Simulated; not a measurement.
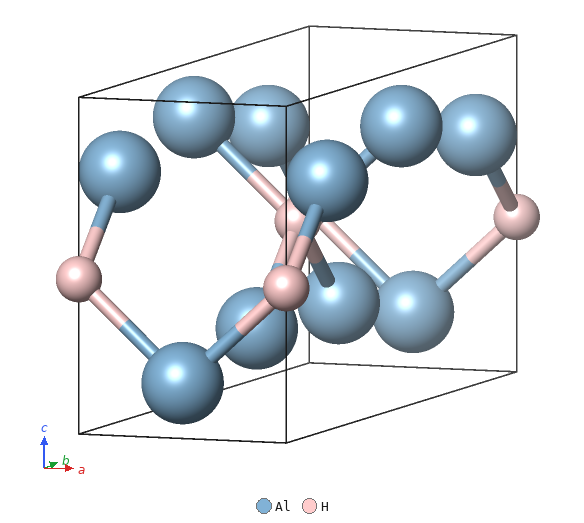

View slightly off an axis, drawn as a ball-and-stick model. The wireframe shows the unit cell. Cell: a = 2.87 Å, b = 8.58 Å, c = 4.40 Å, α = 90.00°, β = 90.03°, γ = 90.00°.

Starting structure: a random cell made by a generator, so it need not be a real form of the compound. Earlier steps of the study may have refined or changed the cell and positions. It was the input of a calculation with the program.

> What structure is drawn here?

Composition: Al₃H. Within 0.01 Å the space group is Pmmn (No. 59), primitive orthorhombic. Cell content 6 Al, 2 H; Z = 2. Each H atom is coordinated by four Al in a distorted tetrahedral arrangement at about 1.9 Å. The bonds build Al3H chains along [100].

Setup: DFT PBE, scalar-relativistic, plane waves, PAW; cutoff 420 eV, a 14×6×8 mesh of k-points, Gaussian smearing of 0.1 eV, no spin polarisation.

> Metal or not?

No gap: in this calculation bands cross the Fermi level.

> Give the Bader charge of each element.

Al +0.27 to +0.49 e; H -1.02 e.

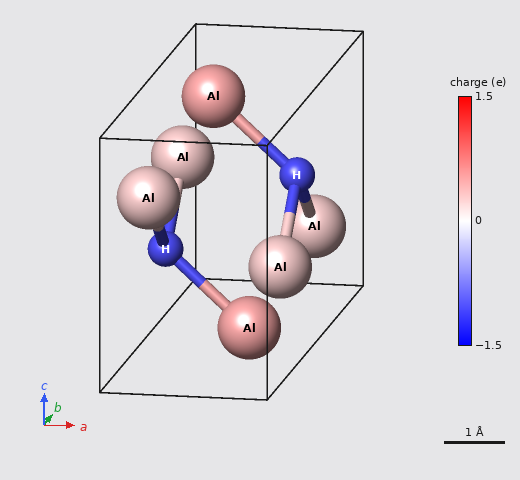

The atoms coloured by those charges. The run's cell of 8 atoms is drawn, so axes and origin can differ from the first picture.

> Do the forces and the stress vanish for this geometry?

Yes. All forces vanish to within 0.01 eV/Å. The pressure is 0.0 GPa, close to zero.

Timing: the PBE single point behind this (8 atoms in its input) took 2.7 min of wall time on one thread of Arm Neoverse V2, with a peak memory of 1 GiB. Command: `dft run input.yaml --threads 1 --pin off --max-ram 2560MiB --backend cpu --events-out ev --progress --plain --runs-dir out`. The host was shared, and the program was a development build.
